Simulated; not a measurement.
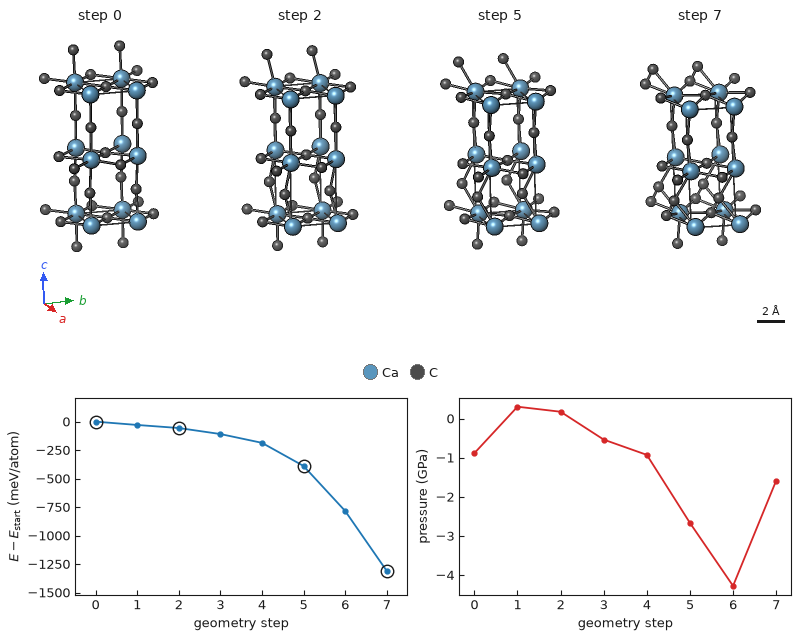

Frames of a relaxation of crystalline CaC₂ (a generated structure, set up in P1) (coarse preliminary run), marked on the history of the run. Style: ball-and-stick. Shown: the cell of the calculation, slightly off an axis.

Computed with DFT PBE, scalar-relativistic, plane waves, PAW.

The input:
```yaml
crystal:
  lattice:
    - [3.6202443334, -0.0037683987, -0.0496487335]
    - [-0.0037683987, 3.7039347057, -0.0077006345]
    - [-0.1365512466, -0.0211794171, 10.2157678901]
  atoms:
    - { symbol: Ca, position: [0.0165249964, 1.0017347752, 0.0027629603] }
    - { symbol: Ca, position: [-0.0180317229, 1.0202946605, 0.500322916] }
    - { symbol: C, position: [-0.013305879, -0.0205479561, 0.2491616269], spin: -1.77 }
    - { symbol: C, position: [0.0043525116, 0.0103803127, 0.7492822805], spin: -1.77 }
    - { symbol: C, position: [0.5000791519, 0.5090114039, 0.0004642278], spin: 1.77 }
    - { symbol: C, position: [0.510380942, 0.4791268038, 0.4980059885], spin: 1.77 }
basis:
  ecutwfc: 420
kpoints:
  mp_grid: { grid: [6, 6, 2] }
hamiltonian:
  xc: pbe
scf:
  occupations: { method: gaussian, width: 0.2 }
  lower_state_search: "off"
output:
  forces: true
  stress: true
  eigenvalues: true
  populations: true
magnetization:
  spin_polarized: true
relax:
  adjacent_minimum: "off"
  f_tol: 0.025
  max_steps: 60
  cell: { stress_tol: 0.25 }
```

Launched with:
```bash
dft run input.yaml --threads 1 --pin off --max-ram 2048MiB --backend cpu --events-out ev --progress --plain --runs-dir out
```

What happens along the run?

Answer. The run was cut off at its time limit before the relaxation converged, so the last structure is only a point on the way. After 7 geometry steps the energy has fallen by 1310 meV per atom. Largest force component: 0.56 eV/Å at the start, 5.6 eV/Å at the end. The pressure goes from −0.88 to −1.59 GPa. The atom that moves furthest relative to the cell is C3 (1.21 Å roughly along [−2 −3 0]). By element the largest moves are C 1.21 Å, Ca 0.36 Å. The volume changes by −16.0 %, with a 3.621 → 3.601 Å (−0.5 %), b 3.704 → 3.556 Å (−4.0 %), c 10.217 → 9.071 Å (−11.2 %), α 90.2° → 92.7°, β 91.6° → 97.2°, γ 90.1° → 89.5°. Near-neighbour distances that change, for instance: C3–C5 3.508 → 1.385 Å, Ca2–C6 2.774 → 2.413 Å, Ca2–C6 (another image) 2.411 → 2.627 Å, Ca1–C4 2.589 → 2.407 Å. New near contacts form: C3–C5 (3.51 → 1.39 Å). Among the angles between lasting bonds that change: Ca1–C3–Ca2 174.4° → 107.8°, C3–Ca1–C4 176.4° → 131.2°, C3–Ca1–C5 94.8° → 126.6°. The space group stays P1 (No. 1). From step 0 to 2: C3 moves most (0.38 Å), volume −6.7 %, energy −56.0 meV per atom. From step 2 to 5: C3 moves most (0.56 Å), volume −6.2 %, energy −333 meV per atom. From step 5 to 7: C atoms move most (0.34 Å), volume −3.9 %, energy −921 meV per atom.

```csv
step,"E − E(0), meV/atom","largest force component, eV/Å","pressure, GPa","volume, Å³/atom"
0,0.00,0.5559,-0.88,22.826
1,-29.13,0.3563,0.30,21.643
2,-55.97,0.5947,0.17,21.304
3,-108.76,0.8276,-0.54,21.008
4,-185.94,1.4988,-0.93,20.374
5,-388.97,3.5165,-2.67,19.973
6,-783.71,7.1939,-4.28,19.544
7,-1310.22,5.6170,-1.59,19.185
```

Run time: the PBE cell relaxation behind this (6 atoms in its input) was stopped at its time limit after 6.2 min of wall time on one thread of Arm Neoverse V1, with a peak memory of 0.49 GiB. The host was shared with other jobs. The program was a development build.
